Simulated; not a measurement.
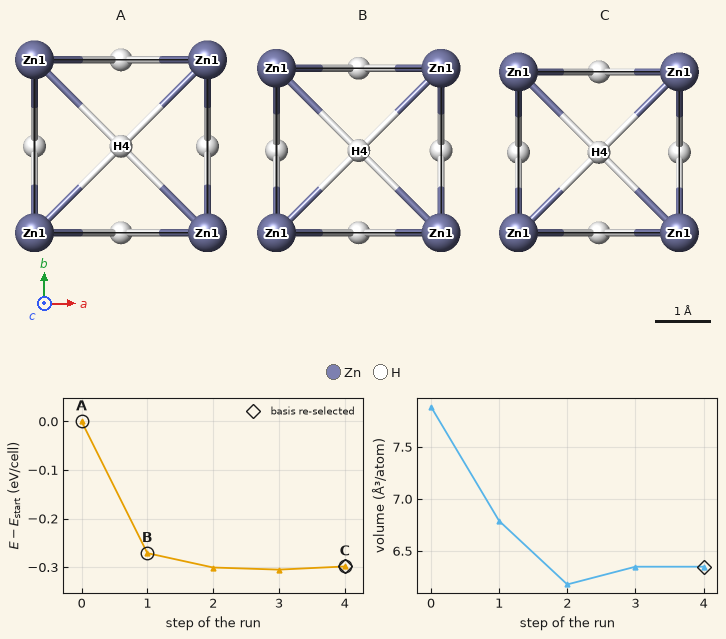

Frames of a relaxation of solid ZnH₃ (built on the Cu3Au (L1_2)_221 type) (coarse preliminary run), marked on the history of the run. The picture is a ball-and-stick view of the cell of the calculation, seen along the c axis.

Case: Cu3Au (L1_2) type (Pm-3m, No. 221).

Computed with an electronic-structure code, DFT PBE, scalar-relativistic, plane waves, PAW.

Input
```yaml
crystal:
  lattice:
    - [3.1598813394, 0.0, 0.0]
    - [0.0, 3.1598813394, 0.0]
    - [0.0, 0.0, 3.1598813394]
  atoms:
    - { symbol: Zn, position: [0.0, 0.0, 0.0] }
    - { symbol: H, position: [0.0, 0.5, 0.5] }
    - { symbol: H, position: [0.5, 0.0, 0.5] }
    - { symbol: H, position: [0.5, 0.5, 0.0] }
basis:
  ecutwfc: 420
kpoints:
  mp_grid: { grid: [6, 6, 6] }
hamiltonian:
  xc: pbe
scf:
  occupations: { method: gaussian, width: 0.1 }
  lower_state_search: "off"
output:
  forces: true
  stress: true
  eigenvalues: true
relax:
  adjacent_minimum: "off"
  f_tol: 0.04
  max_steps: 70
  cell: { stress_tol: 0.4 }
```

Command:
```bash
dft run input.yaml --threads 1 --pin off --max-ram 2560MiB --backend cpu --events-out ev --progress --plain --runs-dir out
```

Question: Describe the path.

Answer: The atoms keep their places relative to the cell (all moves are under 0.005 Å). Cell: a = b = c 3.160 → 2.939 Å (−7.0 %). Volume −19.5 %. Among the contacts that change: Zn1–H2 2.234 → 2.078 Å. The space group stays Pm-3m (No. 221). After 3 accepted moves (4 points after the start) the energy has fallen by 0.298 eV per cell of the calculation. All forces vanish by symmetry, so only the cell relaxes. Pressure: −12.90 GPa at the start and −0.09 GPa at the end. At 1 point the geometry stayed and the basis and grid were re-selected for the new cell (energy shift of 6.5 meV per cell of the calculation at most each time). Energy changes below include the shifts from bases selected anew. From step 0 to 1: volume −13.9 %, energy −0.271 eV per cell of the calculation. From step 1 to 4: volume −6.5 %, energy −27.4 meV per cell of the calculation.

Limits of the set-up: without a dispersion correction the spacing of layers or molecules that only dispersion holds together is unreliable.

The PBE cell relaxation behind this (4 atoms in its input) took 2 s of wall time on one thread of Intel Xeon 6975P-C (Granite Rapids), with a peak memory of 0.3 GiB. The host was shared with other jobs. The program was a development build.
